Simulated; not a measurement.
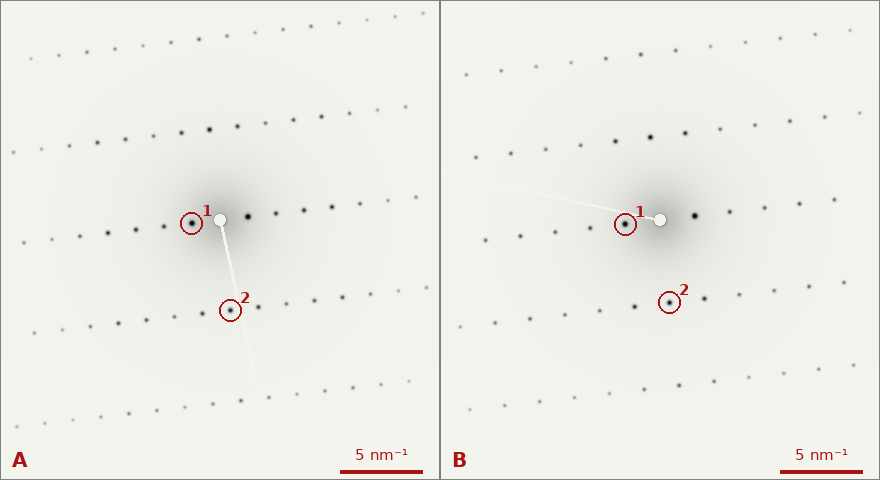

Kinematic electron diffraction patterns (200 kV, B = 0.5 Å², same scale) along [1-10] of the run's own cell, for the start and the end of one relaxation of PbF2 with the program, DFT PBEsol, scalar-relativistic, plane waves, PAW. k mesh 12×12×6. The start is a generated model structure, and the relaxation ends in the nearest stationary point of its symmetry, not necessarily the ground state. Spot 1 is 0 0 -1 and spot 2 is 1 1 0 in both.

Start structure:

```
CELL_PARAMETERS angstrom
3.58319 0.00000 0.00000
-1.79159 3.10313 0.00000
0.00000 0.00000 5.78042
ATOMIC_POSITIONS crystal
Pb 0.00000 0.00000 0.00000
F 0.33333 0.66667 0.25200
F 0.66667 0.33333 0.74800
```

Which pattern belongs to the start structure, and which to the relaxed one?

Answer. A is the start: its cell gives d(1) = 5.780 Å, d(2) = 1.792 Å and an angle of 90.0°. B is the relaxed structure, with d(1) = 4.641 Å (-19.7 %), d(2) = 1.957 Å (+9.2 %) and 90.0°.

Name reflections whose intensity changes strongly on relaxation.

Answer. 0 0 3 goes from 30 to 11 % of the strongest spot; 0 0 4 goes from 32 to 15 % of the strongest spot; 1 1 3 goes from 14 to 6.4 % of the strongest spot.

What did the relaxation do to the structure and the energy?

Answer. The volume changed by -4.2 % to 20.53 Å³ an atom; with the mean shift removed, the atoms moved by up to 0.17 Å relative to the cell; the space group stayed P-3m1 (No. 164); the free energy fell by 180 meV an atom. Relaxed cell: a = 3.914 Å, b = 3.914 Å, c = 4.641 Å, α = 90.00°, β = 90.00°, γ = 120.00°.

Time and hardware: the PBEsol cell relaxation behind this (3 atoms in its input) took 75 s of wall time on 4 threads of Arm Neoverse V2, with a peak memory of 0.44 GiB. The command was `dft run input.yaml --threads 4 --pin off --max-ram 8192MiB --backend cpu --events-out ev --progress --plain --runs-dir out`. The host was shared with other jobs. The program was a development build.
